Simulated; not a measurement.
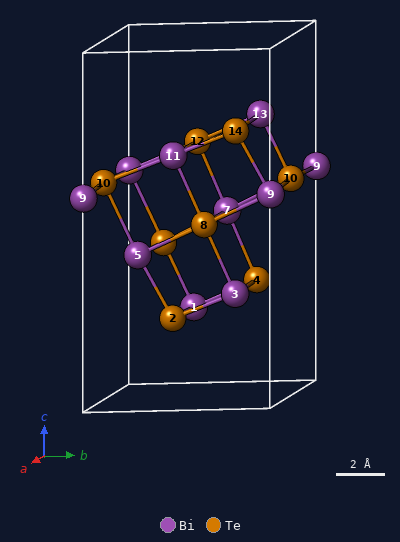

Figure 1. The structure (ball-and-stick view of the cell of the calculation, with the vacuum cut short, seen slightly off an axis; atoms are numbered from 1 in the order of the input). An atom can appear more than once, as a periodic image.

Band-structure calculation, with input and output: BiTe (part 1 of 2)

The run: band-structure calculation of BiTe (slab, 14 atoms in the cell). Method and program: DFT PBE, scalar-relativistic, plane waves, PAW, no spin polarisation.

It belongs to a series of runs on one base structure; here: bands of the relaxed slab. Figures and captions count atoms from 1; the log counts them from 0 in places.

Log
```
scf.n_extra_bands = 34 over 109 filled bands (N_el = 217.0): the run solves 143 bands
Engine: dft, aarch64-unknown-linux-gnu
Pseudopotentials: kind: paw
Pseudopotential: Bi, paw, valence charge 15, recommended cutoff 420 eV (normal), Bi.paw
Pseudopotential: Te, paw, valence charge 16, recommended cutoff 420 eV (normal), Te.paw
Functional definition: PBE
  parameter kappa = 0.804
  parameter beta = 0.06672455060314922
  exchange = pbe_x(kappa = kappa, mu = beta*pi^2/3)
  correlation = pbe_c(beta = beta)
Crystal: 14 atoms, lattice volume = 1121.467 Å³
Basis set: ecut = 420 eV, 21989 PW (Γ), exchange–correlation on 90×108×320 points (8 copies of the dense FFT grid, shifted against one another)
Bands: 143, of which v1, the nominal top of the filled ones, is band 109 counted from 1 (108 counted from 0)
Symmetry: 1 space group operations
k-points: 16 of 30 (time reversal used)
Non-local potential: Bi, projectors of the file, l = 0: 2, l = 1: 2, l = 2: 2, l = 3: 2
Non-local potential: Te, projectors of the file, l = 0: 2, l = 1: 2, l = 2: 2, l = 3: 2
PAW form: soft (Blöchl's): semilocal exchange-correlation on the pseudo side does not see the compensation charge
PAW one-centre angular grid: Bi, 590 points (default); XC on 64 Gauss nodes
PAW one-centre angular grid: Te, 590 points (default); XC on 64 Gauss nodes
Initial density: superposition of atomic densities (neutral atoms: chi_scale 0, normalization atom), corrected by the library's trained network
Initial wavefunctions: pseudopotential atomic-orbital guess
Functional: x = pbe(κ = 0.804, μ = 0.2195149727645171), c = pbe(β = 0.06672455060314922)
SCF iter   1: F=—  HF=-135635.231640 eV  |F-HF|=—  |Δ(HF+E_count)|=         —  Δρ=1.27e-3  dr2=3.39e-2  ethr=1.77e-3  p=-0.000 e·Å  D=-2.80e-8 V/Å  ΔV_dip=0.00 eV  dr2_dipole=1.01e-7  V_vac-E_F(+/−)=4.04/4.04 eV  ⟨swp⟩=9.6  Hψ=11420  notcnv=0  defer=110
efield: sawtooth ramp at fractional position 0.9800 (placed from the atoms, in the widest stretch of the axis that holds none; the zero of the levels goes with the place), width 0.0400; the density the first Hamiltonian is built on has a dipole p = -0.000 e·Å; the dipole correction subtracts the counter field D = -2.80e-8 V/Å, which shifts the + side's vacuum level by +0.00 eV against the − side's; the planar-averaged density in the ramp window peaks in size at 1.3e-5 e/Å³
preconditioner: auto → LDOS  [metal: Δε(μ)=0.005 eV  Ē_g=9.062 eV  σ=0.100 eV  W_gap=0.03  n_scr=160 (ndim 8)  ℏωp=9.7 eV  f_vac=0.536  D(μ)=14.93/eV (n_scr^D=64)  β→1.0]
SCF iter   2: F=—  HF=-135635.233939 eV  |F-HF|=—  |Δ(HF+E_count)|=   2.30e-3  Δρ=6.64e-4  dr2=7.30e-3  ethr=1.56e-5  p=0.000 e·Å  D=6.33e-6 V/Å  ΔV_dip=-0.00 eV  dr2_dipole=1.39e-7  V_vac-E_F(+/−)=4.04/4.04 eV  ⟨swp⟩=2.6  Hψ=4384  notcnv=0  defer=243
SCF iter   3: F=—  HF=-135635.232805 eV  |F-HF|=—  |Δ(HF+E_count)|=   1.13e-3  Δρ=2.98e-4  dr2=1.35e-3  ethr=3.36e-6  p=0.000 e·Å  D=2.38e-6 V/Å  ΔV_dip=-0.00 eV  dr2_dipole=3.43e-12  V_vac-E_F(+/−)=4.03/4.03 eV  ⟨swp⟩=2.0  Hψ=3610  notcnv=0  defer=243
SCF iter   4: F=—  HF=-135635.232547 eV  |F-HF|=—  |Δ(HF+E_count)|=   2.58e-4  Δρ=7.25e-5  dr2=1.41e-4  ethr=6.24e-7  p=0.000 e·Å  D=1.43e-6 V/Å  ΔV_dip=-0.00 eV  dr2_dipole=6.02e-10  V_vac-E_F(+/−)=4.03/4.03 eV  ⟨swp⟩=2.0  Hψ=3628  notcnv=0  defer=243
SCF iter   5: F=—  HF=-135635.232533 eV  |F-HF|=—  |Δ(HF+E_count)|=   1.37e-5  Δρ=2.67e-5  dr2=2.27e-5  ethr=6.50e-8  p=0.000 e·Å  D=6.06e-7 V/Å  ΔV_dip=-0.00 eV  dr2_dipole=1.80e-10  V_vac-E_F(+/−)=4.03/4.03 eV  ⟨swp⟩=2.0  Hψ=3325  notcnv=0  defer=243
SCF iter   6: F=—  HF=-135635.232252 eV  |F-HF|=—  |Δ(HF+E_count)|=   2.81e-4  Δρ=1.08e-5  dr2=4.87e-6  ethr=1.04e-8  p=0.000 e·Å  D=1.13e-7 V/Å  ΔV_dip=-0.00 eV  dr2_dipole=3.77e-11  V_vac-E_F(+/−)=4.03/4.03 eV  ⟨swp⟩=2.0  Hψ=3183  notcnv=0  defer=243
SCF iter   7: F=—  HF=-135635.232252 eV  |F-HF|=—  |Δ(HF+E_count)|=   1.40e-8  Δρ=3.72e-6  dr2=5.25e-7  ethr=2.25e-9  p=0.000 e·Å  D=6.29e-8 V/Å  ΔV_dip=-0.00 eV  dr2_dipole=3.31e-12  V_vac-E_F(+/−)=4.03/4.03 eV  ⟨swp⟩=2.0  Hψ=2599  notcnv=0  defer=243
SCF iter   8: F=-135635.232252 eV  HF=-135635.232252 eV  |F-HF|=1.78e-8  |Δ(HF+E_count)|=   1.01e-7  Δρ=1.23e-6  dr2=5.09e-8  ethr=4.61e-11  p=-0.000 e·Å  D=-1.76e-8 V/Å  ΔV_dip=0.00 eV  dr2_dipole=4.81e-13  V_vac-E_F(+/−)=4.03/4.03 eV  ⟨swp⟩=21.5  Hψ=21691  notcnv=0
SCF 1 converged in 8 iterations: F = -135635.232252 eV  dr2 = 5.09e-8
  greatest PAW one-centre occupation: 0.998 electrons in one spin orbital (limit 2), on the Te atom at site 7 (counted from 0), in its partial waves of l = 2
```

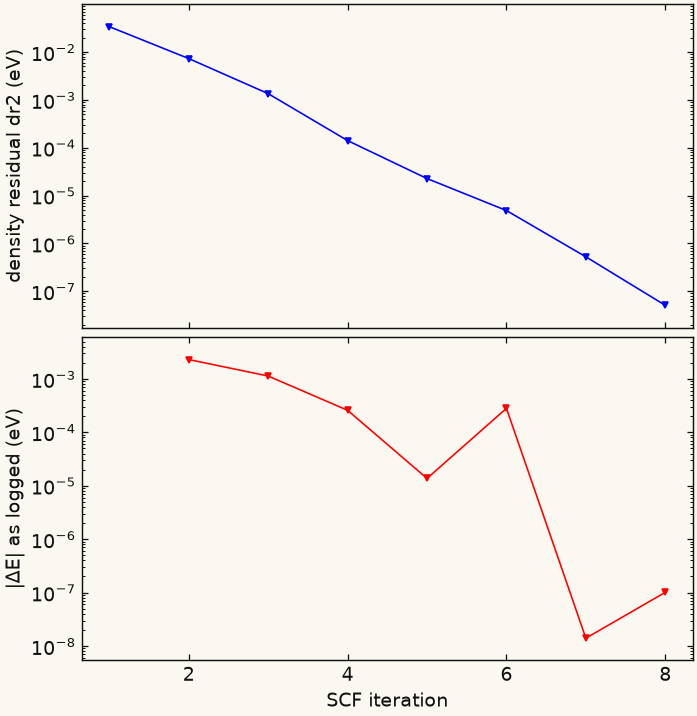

Figure 2. Convergence of the self-consistent field: density residual dr2 and size of the energy change against the SCF iteration. The residual falls at every step.

```
NSCF: frozen V_eff on 49 k-points
efield: sawtooth ramp at fractional position 0.9800 (kept from the solve that this one continues, or follows in the run), width 0.0400; the density the first Hamiltonian is built on has a dipole p = -0.000 e·Å; the dipole correction subtracts the counter field D = -1.76e-8 V/Å, which shifts the + side's vacuum level by +0.00 eV against the − side's; the planar-averaged density in the ramp window peaks in size at 1.8e-6 e/Å³
WARN: The output density's exchange-correlation potential varies sharply where the density is thin. Do not read a vacuum level from v_tot or v_xc, or from such a field of the output density. On a cell that repeats whose density bears no net charge and no dipole along the vacuum's axis use v_es (v_loc + v_h of the components); under efield.dipole_correction with no amplitude use v_es + v_field, which holds any external_charges[].barrier, or the levels of the report's work_function block, which leave it out; under a non-zero efield.amplitude the vacuum is tilted and has no level; on a cell that repeats and bears such a dipole with no correction it is tilted too, and efield.dipole_correction with no amplitude gives each side of its ramp a level where efield: is served; in a cell that repeats whose density bears a net charge (total_charge, or a fill off its count) it is curved and has none; of a slab under crystal.periodic whose density bears no net charge use v_es, which has a level on each side, short of where the two are joined; of another it falls or rises all the way out and has none; of a slab beside external_charges read slab_vacuum_level instead, which it has where they leave it neutral. The grid or the basis barely resolves most such structure, and the values can differ between equally converged runs; as a rule a tighter scf.convergence.dr2_threshold does not remove it. Where the density itself ripples (under the LDA too) a higher basis.ecutwfc lessens it. The files hold the spikes' plane waves up to the density's cutoff. Files: v_tot_of_output_density and the like, and their columns of v_z.tsv (output.write_potential); v_xc_of_output_density and the like, and their columns of v_comp_z.tsv (output.write_potential_components). Measured: with its Gaussian average of σ = 0.25 Å subtracted twice, the exchange-correlation potential is over 0.1 eV at 118 of the grid points where the equally averaged density (valence and model cores) is under 1e-3 e/Å³, and 0.268 eV at the most among them, at an averaged density of 1.6e-8 e/Å³. See output.write_potential in the manual, Limitations
SCF converged after 8 iterations
Free energy (F): -135635.232252 eV
Harris-Foulkes:  -135635.232252 eV  (|F-HF|=1.78e-8)
Internal energy: -135635.156540 eV  (E = F + TS)
E sigma→0 (E₀):  -135635.194396 eV
Entropy (-TS):   -0.075713 eV (-5.408 meV/atom)
Fermi energy:    1.806726 eV
Dipole field:    D = -0.000000 V/Å  (p = -0.000003 e·Å, saw-weighted, corrected)
Work function:   Φ+ = 4.0284 eV   Φ− = 4.0284 eV
Levels:          The Fermi level and band energies are counted from a zero that moves with the ramp; work functions are not
--- Per-component energies (eV) ---
  E_band       = -4270.024752
  E_kinetic    = 3367.879145
  E_local      = -141184.413676  (includes V_loc(G=0)·N_el)
  E_nonlocal   = 1748.947140
  E_hartree    = 69094.287951
  E_xc         = -1924.051349
  E_vxc        = -1730.996471  (∫ρ·V_xc dr)
  E_paw        = -107276.148422  (= ΣΔE_a)
  E_vpaw       = -4660.052868  (= ΣTr[D̂ρ^β])
  E_aug_tail   = -0.004294  (compensation charges beyond the density's cutoff)
  E_efield     = 0.000000  (sawtooth field / dipole correction)
  E_vefield    = 0.000000  (∫n·V_field dr)
  E_ewald      = 40538.346967
  E_smearing   = -0.075713  (= −TS)
  E_closure    = -0.000000  (closes the sum)
  Σ components = -135635.232252   (vs F -135635.232252, Δ=0.00e0)
--- Forces (eV/Å), atoms counted from 1 ---
  atom   1  Bi    -0.00319584     0.00819573    -0.00194227
  atom   2  Te     0.00306958     0.00551275     0.00809169
  atom   3  Bi     0.00359212    -0.00406803     0.00059404
  atom   4  Te    -0.00665908     0.00035771     0.00291164
  atom   5  Bi    -0.00002612    -0.00425439    -0.00199939
  atom   6  Te    -0.00180080     0.00258597    -0.00701509
  atom   7  Bi     0.00000033    -0.00000073    -0.00000045
  atom   8  Te    -0.00000112    -0.00000109     0.00000136
  atom   9  Bi     0.00002692     0.00425478     0.00199821
  atom  10  Te     0.00179968    -0.00258443     0.00701682
  atom  11  Bi    -0.00358934     0.00406819    -0.00059468
  atom  12  Te     0.00665415    -0.00035568    -0.00291180
  atom  13  Bi     0.00318737    -0.00819607     0.00194219
  atom  14  Te    -0.00305784    -0.00551407    -0.00809189
  max |Σ_I F_I| component: 6.21e-7 eV/Å
--- Band table (eV; the first three rows and the last of 16) ---
  k-point 0: bands = ["-35.5215", "-35.5203", "-35.5203", "-35.5171", "-35.5150", "-35.5147", "-35.5080", "-35.4955", "-35.4955", "-35.4792", "-35.4784", "-35.4775", "-35.4775", "-35.4774", "-35.4774", "-35.3270", "-35.3270", "-35.3243", "-35.3243", "-35.2833", "-35.2833", "-35.2803", "-35.2803", "-35.2683", "-35.2683", "-35.2513", "-35.2513", "-35.2491", "-35.2491", "-35.2427", "-35.2427", "-35.2366", "-35.2366", "-35.2337", "-35.2336", "-21.5357", "-21.5272", "-21.4915", "-21.4744", "-21.4711", "-21.3764", "-21.3761", "-21.3623", "-21.3622", "-21.3566", "-21.3527", "-21.3432", "-21.3384", "-21.3383", "-21.3380", "-21.3278", "-21.3278", "-21.3263", "-21.3263", "-21.3200", "-21.3200", "-21.3160", "-21.3158", "-21.3144", "-21.3143", "-21.3047", "-21.3028", "-21.3014", "-21.3008", "-21.2631", "-21.2629", "-21.2411", "-21.2409", "-21.2380", "-21.2380", "-11.4997", "-10.9955", "-10.0422", "-9.8462", "-9.6298", "-9.4184", "-9.2860", "-9.0264", "-8.9721", "-8.7426", "-8.5001", "-8.2290", "-7.2564", "-6.5682", "-3.4131", "-3.1855", "-3.0101", "-2.6551", "-2.6189", "-2.4547", "-2.4324", "-2.4221", "-2.1735", "-1.5747", "-1.3774", "-1.1807", "-0.9770", "-0.8425", "-0.6251", "-0.5528", "-0.4214", "-0.2540", "-0.1373", "0.0124", "0.3058", "1.4483", "1.8315", "2.1210", "2.1306", "2.5139", "2.7935", "2.8624", "3.0213", "3.4895", "3.9419", "3.9710", "4.2720", "4.6264", "4.6427", "4.6607", "4.9750", "5.0576", "5.2667", "5.3219", "5.5125", "5.5510", "5.7968", "5.9045", "5.9077", "5.9455", "6.1047", "6.2208", "6.2607", "6.5146", "6.5846", "6.8276", "6.9592", "7.1588", "7.1858", "7.2617", "7.3191", "7.3308", "7.7713"]
```

Time and hardware: a run of the PBE single point behind this (14 atoms in its input) took 4.3 min on 8 threads of Arm Neoverse V2, with a peak memory of 9.4 GiB. The command was `dft run input.yaml --threads 8 --pin off --max-ram 15360MiB --backend cpu --events-out ev --progress --plain --runs-dir out`. The host was shared, so the time is rough. The program was a development build.
